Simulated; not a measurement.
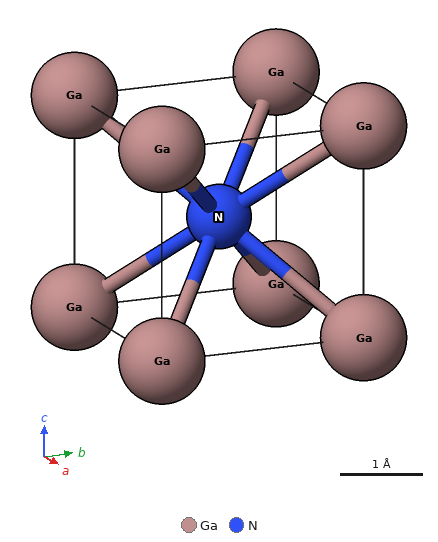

Figure 1. The structure (ball-and-stick view of the cell of the calculation, seen slightly off an axis).

# GaN: Wannier-function calculation

- system: GaN (Pm-3m, 2 atoms in the cell)
- method: maximally localised Wannier functions of r2SCAN bands, plane waves, PAW, no spin polarisation

The structure was built on a prototype by a generator. The geometry comes from this level: r2SCAN. It belongs to a series of runs on one base structure; here: all s p, disentangled.

## Input file
```yaml
crystal:
  lattice:
    - [2.6955547957, 0.0, 0.0]
    - [0.0, 2.6955547957, 0.0]
    - [0.0, 0.0, 2.6955547957]
  atoms:
    - { symbol: Ga, position: [0.0, 0.0, 0.0] }
    - { symbol: "N", position: [0.5, 0.5, 0.5] }
kpoints:
  mp_grid: { grid: [8, 8, 8] }
  band_path:
    path:
      - [[0.0, 0.0, 0.0], [2.872618847288e-50, 0.5, -4.763224618279e-35], [0.5, 0.5, -7.144836927418e-35], [0.0, 0.0, 0.0], [0.5, 0.5, 0.5], [2.872618847288e-50, 0.5, -4.763224618279e-35]]
      - [[0.5, 0.5, 0.5], [0.5, 0.5, -7.144836927418e-35]]
    npoints: 10
hamiltonian:
  xc: r2scan
scf:
  occupations: { method: fermi_dirac, width: 0.02 }
  n_extra_bands: 8
output:
  forces: false
  stress: false
  eigenvalues: true
  wannier:
    kmesh: [6, 6, 6]
    projections:
      - { species: "N", l: s, shell: 2 }
      - { species: "N", l: p, shell: 2 }
      - { species: Ga, l: s, shell: 4 }
      - { species: Ga, l: p, shell: 4 }
    minimise: true
    write_hr: true
    conv_tol: 1.0e-08
    max_iter: 3000
    disentanglement: { window: [-12.37, 29.63], frozen_window: [5.63, 15.13] }
  write_density: true
  write_potential: true
  elf: true
  volumetric_format: npy
```

## File wannier.win
```
! dft wannier90 interface
! projections by site (counted from 0) and shell: 1 2S, 1 2P, 0 4S, 0 4P
! states of the run's bands (counted from 1): 1-15
num_bands = 15
num_wann  = 8
num_iter  = 2000
conv_tol = 1e-8
conv_window = 5
dis_win_min = -12.37
dis_win_max = 29.63
dis_froz_min = 5.63
dis_froz_max = 15.13
dis_num_iter = 10000
guiding_centres = true
write_hr = true

begin unit_cell_cart
Ang
             2.6955547957                      0.0                      0.0
                      0.0             2.6955547957                      0.0
                      0.0                      0.0             2.6955547957
end unit_cell_cart

begin atoms_frac
Ga                       0.0                      0.0                      0.0
N                        0.5                      0.5                      0.5
end atoms_frac

mp_grid = 6 6 6
```

Machine: 4 threads of Arm Neoverse V2, 24 GiB of memory available, shared host.

Launch command:
```bash
dft run input.yaml --threads 4 --pin off --max-ram 3686MiB --backend cpu --events-out ev --progress --plain --runs-dir out
```

## What the program printed
```
scf.n_extra_bands = 8 over 9 filled bands (N_el = 18.0): the run solves 17 bands
Engine: dft, aarch64-unknown-linux-gnu
Pseudopotentials: kind: paw
Pseudopotential: Ga, paw, valence charge 13, recommended cutoff 500 eV (meta_gga), Ga.paw
Pseudopotential: N, paw, valence charge 5, recommended cutoff 500 eV (meta_gga), N.paw
Functional definition: r2SCAN
  parameter k0 = 0.174
  parameter k1 = 0.065
  parameter a1 = 4.9479
  exchange = r2scan_x(k0 = k0, k1 = k1, a1 = a1)
  correlation = r2scan_c
Crystal: 2 atoms, lattice volume = 19.586 Å³
Basis set: ecut = 500 eV, 485 PW (Γ), exchange–correlation on 80×80×80 points (64 copies of the dense FFT grid, shifted against one another)
Bands: 17, of which v1, the nominal top of the filled ones, is band 9 counted from 1 (8 counted from 0)
Symmetry: 48 space group operations
Space group: Pm-3m (ITA 221), of the structure as read, at distance tolerance 2.7e-5 Å
k-points: 35 of 512
Non-local potential: Ga, projectors of the file, l = 0: 2, l = 1: 2, l = 2: 3, l = 3: 1
Non-local potential: N, projectors of the file, l = 0: 2, l = 1: 2, l = 2: 1
PAW form: soft (Blöchl's): semilocal exchange-correlation on the pseudo side does not see the compensation charge
PAW frozen core: Ga, regenerated for the run's functional (the file was generated under x = pbe(κ = 0.804, μ = 0.2195149727645171), c = pbe(β = 0.06672455060314922))
PAW frozen core: N, regenerated for the run's functional (the file was generated under x = pbe(κ = 0.804, μ = 0.2195149727645171), c = pbe(β = 0.06672455060314922))
PAW one-centre angular grid: Ga, 590 points (default); XC on 160 Gauss nodes
PAW one-centre angular grid: N, 302 points (default); XC on 160 Gauss nodes
Initial density: superposition of atomic densities (neutral atoms: chi_scale 0, normalization atom), corrected by the library's trained network
Initial wavefunctions: pseudopotential atomic-orbital guess
Functional: x = r2scan, c = r2scan; τ floored in thin density (d = 2e-4 eV/Å³)
SCF iter   1: F=—  HF=-4172.676131 eV  |F-HF|=—  |Δ(HF+E_count)|=         —  Δρ=1.46e-2  dr2=2.27e-2  dr2_τ=4.71e-2  ethr=1.77e-3  ⟨swp⟩=4.7  Hψ=2917  notcnv=0
preconditioner: auto → none  [metal: Δε(μ)=0.019 eV  Ē_g=26.085 eV  σ=0.020 eV  W_gap=0.23  n_scr=6 (ndim 8)  ℏωp=35.6 eV  f_vac=0.000  D(μ)=2.35/eV (n_scr^D=32)  sad-step TF]
SCF iter   2: F=—  HF=-4172.736970 eV  |F-HF|=—  |Δ(HF+E_count)|=   6.08e-2  Δρ=9.16e-3  dr2=1.55e-2  dr2_τ=1.56e-4  ethr=1.26e-4  ⟨swp⟩=2.1  Hψ=1390  notcnv=0  defer=84
SCF iter   3: F=—  HF=-4172.745151 eV  |F-HF|=—  |Δ(HF+E_count)|=   8.18e-3  Δρ=1.62e-2  dr2=5.77e-2  dr2_τ=5.51e-3  ethr=8.60e-5  ⟨swp⟩=2.9  Hψ=894  notcnv=0  defer=84  recentre
SCF iter   4: F=—  HF=-4172.736702 eV  |F-HF|=—  |Δ(HF+E_count)|=   8.45e-3  Δρ=3.81e-3  dr2=2.87e-3  dr2_τ=2.14e-4  ethr=8.60e-5  ⟨swp⟩=2.3  Hψ=832  notcnv=0  defer=84
SCF iter   5: F=—  HF=-4172.736541 eV  |F-HF|=—  |Δ(HF+E_count)|=   1.61e-4  Δρ=1.44e-3  dr2=4.73e-4  dr2_τ=3.26e-5  ethr=1.59e-5  ⟨swp⟩=2.1  Hψ=778  notcnv=0  defer=84
SCF iter   6: F=—  HF=-4172.736480 eV  |F-HF|=—  |Δ(HF+E_count)|=   6.11e-5  Δρ=1.41e-4  dr2=3.12e-6  dr2_τ=2.35e-7  ethr=2.63e-6  ⟨swp⟩=1.0  Hψ=511  notcnv=0  defer=84
SCF iter   7: F=—  HF=-4172.736480 eV  |F-HF|=—  |Δ(HF+E_count)|=   2.78e-7  Δρ=1.62e-5  dr2=3.89e-8  dr2_τ=3.51e-9  ethr=5.56e-10  ⟨swp⟩=6.1  Hψ=2343  notcnv=0
SCF iter   8: F=-4172.736480 eV  HF=-4172.736480 eV  |F-HF|=6.47e-9  |Δ(HF+E_count)|=   2.55e-8  Δρ=6.43e-6  dr2=8.91e-9  dr2_τ=4.76e-10  ethr=2.16e-10  ⟨swp⟩=1.0  Hψ=1511  notcnv=0
SCF 1 converged in 8 iterations: F = -4172.736480 eV  dr2 = 8.91e-9
  greatest PAW one-centre occupation: 0.996 electrons in one spin orbital (limit 2), on the Ga atom at site 0 (counted from 0), in its partial waves of l = 2
NSCF: frozen V_eff on 62 k-points
NSCF: frozen V_eff on 23 k-points
the Wannier pass solved 23 of the 216 points of its mesh, and has the states at the others by symmetry: states obtained by the crystal's operations at points that were solved too leave a residual of 2.86e-13 eV (read by the count's bands and the next), within 4.76e-6 eV
NSCF: frozen V_eff on 23 k-points
the Wannier pass solved 23 of the 216 points of its mesh, and has the states at the others by symmetry: states obtained by the crystal's operations at points that were solved too leave a residual of 4.98e-13 eV (read by the count's bands and the next), within 4.76e-6 eV
SCF converged after 8 iterations
Free energy (F): -4172.736480 eV
Harris-Foulkes:  -4172.736480 eV  (|F-HF|=6.47e-9)
Internal energy: -4172.733420 eV  (E = F + TS)
E sigma→0 (E₀):  -4172.734950 eV
Entropy (-TS):   -0.003060 eV (-1.530 meV/atom)
Fermi energy:    13.468041 eV
--- Per-component energies (eV) ---
  E_band       = 26.622111
  E_kinetic    = 244.157936
  E_local      = -1666.899051  (includes V_loc(G=0)·N_el)
  E_nonlocal   = 477.992854
  E_hartree    = 779.877081
  E_xc         = -120.466121
  E_vxc        = -141.856647  (∫ρ·V_xc dr)
  E_paw        = -2138.044449  (= ΣΔE_a)
  E_vpaw       = -454.267630  (= ΣTr[D̂ρ^β])
  E_aug_tail   = -0.000025  (compensation charges beyond the density's cutoff)
  E_vtau       = 7.740932  (kinetic-family band-sum trace: ∫τ·v_τ [+ j·A + Jᵃ·Aᵃ] dr)
  E_ewald      = -1748.669010
  E_core_change = -0.682634  (= ΣΔE_core)
  E_smearing   = -0.003060  (= −TS)
  E_closure    = -0.000000  (closes the sum)
  Σ components = -4172.736480   (vs F -4172.736480, Δ=0.00e0)
--- Band table (eV; the first three rows and the last of 35) ---
  k-point 0: bands = ["-5.0851", "-2.9003", "-2.9003", "-2.3503", "-2.3503", "-2.3503", "11.8856", "11.8856", "11.8856", "12.0121", "23.8313", "23.8313", "28.4235", "28.4235", "28.4235", "41.5701", "41.5701"]
  k-point 1: bands = ["-4.8311", "-2.8932", "-2.8502", "-2.3800", "-2.3800", "-2.3478", "9.4521", "12.0804", "12.0804", "13.8022", "23.6092", "24.1161", "27.9620", "27.9620", "29.2338", "38.6523", "39.5243"]
  k-point 2: bands = ["-4.1169", "-2.8761", "-2.7276", "-2.4505", "-2.4505", "-2.3419", "6.7427", "12.5868", "12.5868", "15.1795", "22.3123", "24.9769", "26.7572", "26.7572", "32.1570", "34.6116", "38.5154"]
  k-point 34: bands = ["-2.8515", "-2.8515", "-2.8515", "-2.1998", "-2.1998", "0.6637", "10.0288", "10.0288", "10.0288", "14.9910", "14.9910", "14.9910", "17.1864", "34.5594", "34.5594", "34.5594", "49.7627"]
Wannier search: line search 1 of at most 3000: gauge-dependent spread (as the search counts it) 3.5832480 Å², largest recent change 1.3e0 Å² and fall left 9.4e-3 Å² against conv_tol 1.0e-8 Å², 0 stops escaped
Wannier search: line search 100 of at most 3000: gauge-dependent spread (as the search counts it) 2.0289279 Å², largest recent change 2.4e-5 Å² and fall left 3.4e-6 Å² against conv_tol 1.0e-8 Å², 2 stops escaped
WARN: [file] 154 periodic images of 154 elements of H(R) lie 4.88e-4 to 1.95e-3 Å beyond their element's nearest image, near the 9.77e-4 Å window within which an element is shared among its images; whether they share it moves the interpolated H(k) by 5.8e-3 eV (Frobenius norm, root mean square over the Brillouin zone); at the model's own mesh points H(k) does not change
```

## File rho_z.tsv
```
# z_ang	rho[e/angstrom^3]
# format = dft-planar-average/11
# lattice	2.695554796	0.000000000	0.000000000
# lattice	0.000000000	2.695554796	0.000000000
# lattice	0.000000000	0.000000000	2.695554796
# sites	2
# site	31	0.000000000	0.000000000	0.000000000
# site	7	1.347777398	1.347777398	1.347777398
0.000000	2.436048e0
0.134778	2.065735e0
0.269555	1.322539e0
0.404333	7.579716e-1
0.539111	5.085014e-1
0.673889	4.537054e-1
0.808666	4.922741e-1
0.943444	5.790149e-1
1.078222	6.737672e-1
1.213000	7.387054e-1
1.347777	7.600539e-1
1.482555	7.387054e-1
1.617333	6.737672e-1
1.752111	5.790149e-1
1.886888	4.922741e-1
2.021666	4.537054e-1
2.156444	5.085014e-1
2.291222	7.579716e-1
2.425999	1.322539e0
2.560777	2.065735e0
```

## File wannier.spreads.toml
```
omega_i_ang2 = 7.24351630405144
omega_d_ang2 = 0.00397050937704731
omega_od_ang2 = 2.024925615841893
omega_total_ang2 = 9.27241242927038
least_projectability = 0.6679900126744256
b_vectors_match_mmn = true
n_iter = 150
converged = true
rejected_fitted_steps = 0
dis_converged = true
dis_n_iter = 135
dis_n_moved = 0
dis_level_miss = 0.002425248838448737

[[wannier]]
r = [1.5503050740400988, 1.5513759440133585, 1.55265723761042]
spread = 0.6744849337896826

[[wannier]]
r = [1.4161674103497779, 1.4156448705236662, 1.008387820203542]
spread = 0.6749110944931633

[[wannier]]
r = [1.4151489624852807, 1.0079689498823314, 1.414554719898004]
spread = 0.6749225608521527

[[wannier]]
r = [1.0076234941087272, 1.4142675422681568, 1.4136718678839624]
spread = 0.6749296618578402

[[wannier]]
r = [-0.3409572221934161, -0.3409239478417504, -0.34086534856239015]
spread = 1.619228716132069

[[wannier]]
r = [0.5563091418630703, -0.09646326920630807, -0.09648123094602158]
spread = 1.6512914928924105

[[wannier]]
r = [-0.09644489576363091, 0.5563131200351187, -0.09645588224946168]
spread = 1.6513114096018344

[[wannier]]
r = [-0.09640505231343557, -0.09641765299111575, 0.55632164921083]
spread = 1.6513325596511024

[[curvature_check]]
after_line_search = 11
omega_tilde_before_ang2 = 3.5370894853845076
krylov_steps = 36
lowest_ritz_value_ang2 = -1.2590333735444164
residual_ang2 = 2.6527667455104836e-11
settled = true
first_negative_step = 3
curvature_along_ang2 = -1.7054584057736484
angle_rad = 1.5707963267948966
omega_tilde_after_ang2 = 2.154968935595703
outcome = "escaped"

[[curvature_check]]
after_line_search = 54
omega_tilde_before_ang2 = 2.029069580086863
krylov_steps = 46
lowest_ritz_value_ang2 = -0.00019944024795349828
residual_ang2 = 1.894370665369654e-12
settled = true
first_negative_step = 32
curvature_along_ang2 = -0.00019944024795349845
angle_rad = 0.22732870531102095
omega_tilde_after_ang2 = 2.029057767193662
outcome = "escaped"

[[curvature_check]]
after_line_search = 150
omega_tilde_before_ang2 = 2.0288961252189406
krylov_steps = 46
lowest_ritz_value_ang2 = 0.0010069657489442496
residual_ang2 = 6.668504083795925e-12
settled = true
outcome = "no-negative-curvature"
```

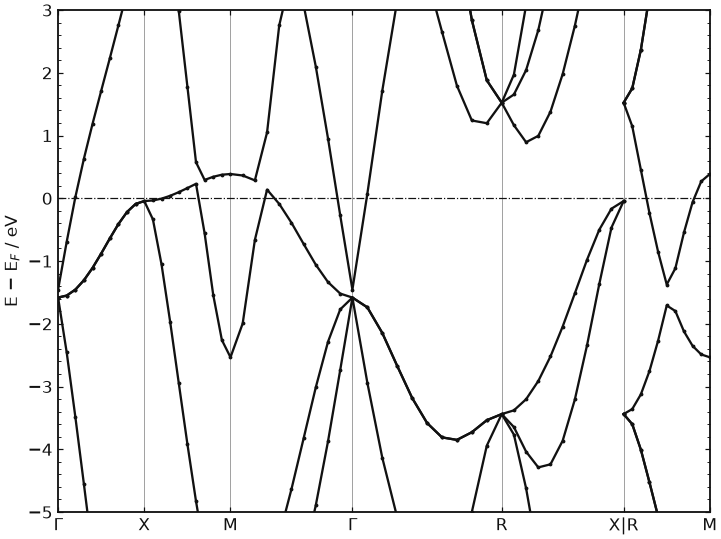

Figure 2. Band structure along Γ–X–M–Γ–R–X|R–M, with energies from the Fermi level. Bands cross the Fermi level: a metal at this level of theory.

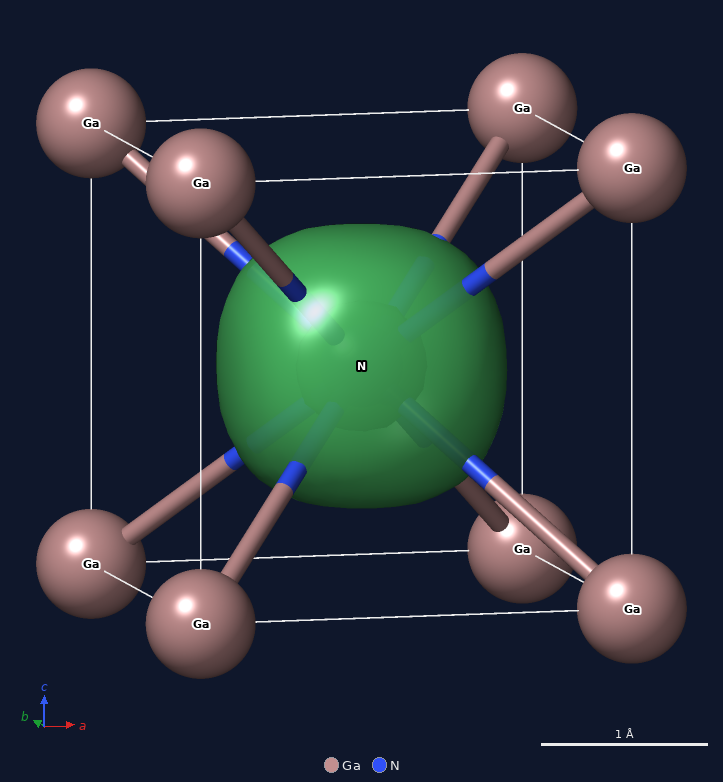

Figure 3. Isosurface of the ELF at 0.65 (green), seen at an oblique angle. Only the valence region is drawn (cores and ρ < 0.01 e/Å³ removed). Sticks mark near contacts. The outline is the cell set on symmetry axes. Along the contacts the grid gives the following. Ga–N (2.33 Å): the ELF is about 0.30 at the midpoint. In a PAW calculation such maps are meaningful between the atoms, not at the nuclei.

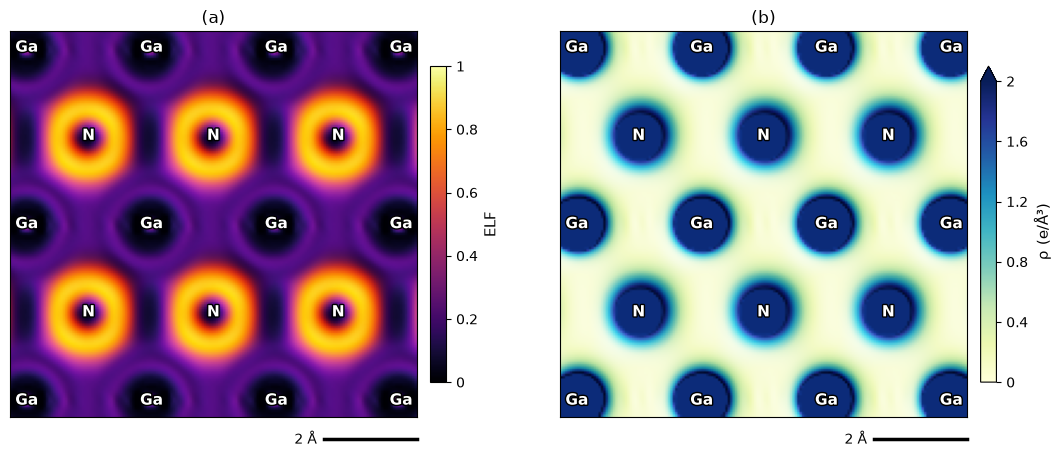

Figure 4. (a) ELF; (b) valence electron density on the (101̄) plane of the conventional cell. The section cuts through Ga and N sites. Ga–N (2.33 Å): the density is about 0.35 e/Å³ at the midpoint; the ELF is about 0.30 at the midpoint. Away from the nuclei the density in this plane falls to 0.18 e/Å³ at its lowest.

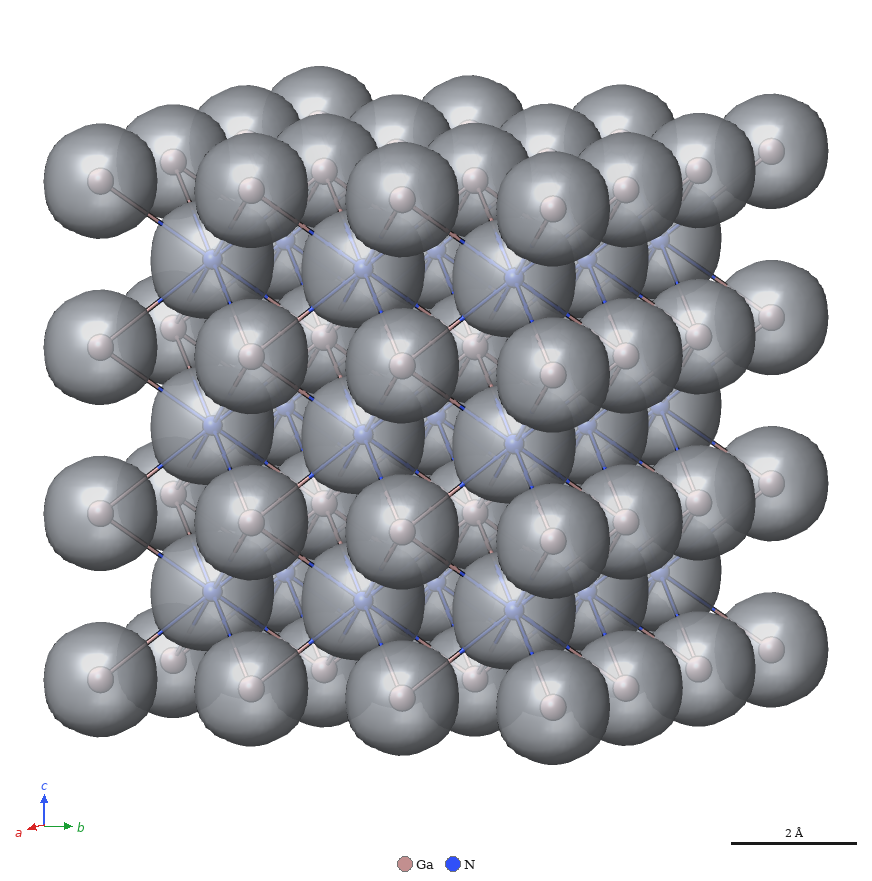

Figure 5. Isosurface of the valence pseudo-density at 0.4 e/Å³ (grey), seen at an oblique angle. Sticks mark near contacts. The outline is the cell set on symmetry axes. At this value the density breaks into separate islands; it holds about 85 % of the electrons treated as valence (semicore included). It is pinched off along the Ga–N (2.33 Å) contacts. On the grid the lowest density along these lines, outside the cores, is 0.34 e/Å³ (Ga–N, 2.33 Å).

## Results in brief

| quantity | value |
| --- | --- |
| outcome | converged |
| space group (tolerance 0.01 Å) | Pm-3m (221) |
| electrons treated | 18 |
| free energy | −4172.7365 eV |
| total spread of the Wannier functions | 9.272 Å² |
| Fermi energy | 13.468 eV |
| band gap | none (metallic) |
| wall time | 2.2 s (CPU time 6.7 s) |
| peak memory | 0.33 GiB |
